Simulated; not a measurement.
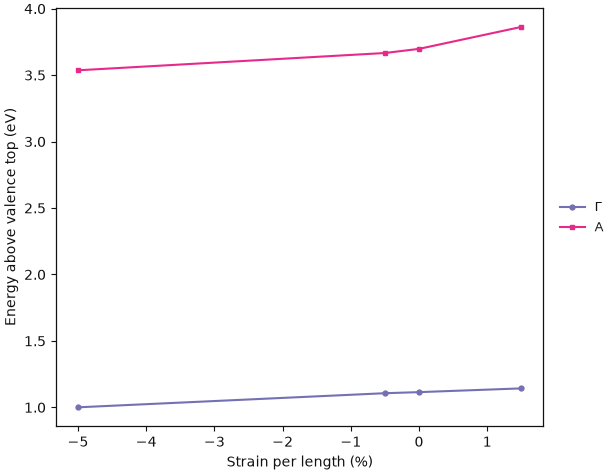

Lowest conduction level at each named k point, counted from the valence-band top at Γ. The names follow the standardised cell of this lattice; in reduced coordinates of the cell that was run, A is (0, 0, 0.5).

System: wurtzite CdO, space group P6_3mc (No. 186), 4 atoms in the cell, relaxed with r2SCAN; unstrained, a = 3.650 Å, c = 5.635 Å (hexagonal axes). The cell is strained biaxially in the xy plane; the length along z and the atoms are relaxed again with r2SCAN. Points keep the names and reduced coordinates of the unstrained primitive cell. Method: HSE06, built-in PAW set, no spin polarisation, no spin-orbit coupling, 6×6×4 k mesh, 420 eV cutoff, Fermi-Dirac smearing of 0.02 eV.

**How does each level move from −5 % to +1.5 %?**

Γ rises by 0.14 eV and A rises by 0.32 eV.

**Which of these conduction levels is lowest, and does that change?**

The lowest is the one at Γ, over the whole range, so among these points the gap stays direct.

**How fast does it move with strain?**

A straight line through the points has a slope of +22 at Γ (meV for each 1 % of strain). No slope is given for A, where the curve bends too much.

The values:
| strain | Γ (eV) | A (eV) |
| --- | --- | --- |
| −5 % | 1.00 | 3.54 |
| −0.5 % | 1.11 | 3.67 |
| 0 % | 1.11 | 3.70 |
| +1.5 % | 1.14 | 3.86 |

The k mesh is thin for exact exchange. The PAW data sets were made with another functional. The usual form of CdO is rocksalt.

Time and hardware: 4 timed runs behind this (HSE06 single point; inputs of 4 atoms) took 94 s to 6.6 min of wall time each, on 2 to 4 threads of Arm Neoverse N1 (where recorded). Launch command of the longest: `dft run input.yaml --threads 2 --pin off --max-ram 2211MiB --backend cpu --events-out ev --progress --plain --runs-dir out`. Some hosts were shared, so the times are rough. The program was a development build.
